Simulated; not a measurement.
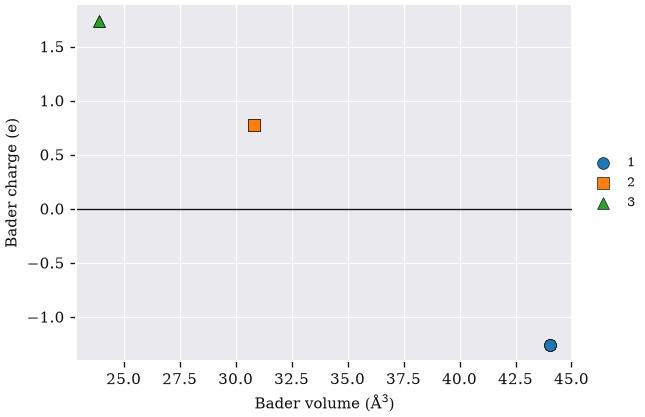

Bader charges of the atoms (positive: electrons lost), against the volumes of their basins.

Calculation on RbCeSe₂, space group R-3m, 8 atoms in the cell, a structure borrowed from another compound.

Level of theory: DFT with PBEsol, PAW plane waves, spin-polarised, 3×6×3 k mesh, 420 eV cutoff, Fermi-Dirac smearing of 0.035 eV.

**Which number is which element?**

1 is Se; 2 is Rb; 3 is Ce. The Bader charges are Ce +1.74 e, Rb +0.78 e and Se −1.26 e.

The run may have settled in a state above the lowest, so this need not be the ground state. The structure was built from a prototype or by substitution, so it need not be a known phase.

The run behind this (8 atoms in its input) took 3.1 min on 2 threads (processor not recorded). The program was a development build.
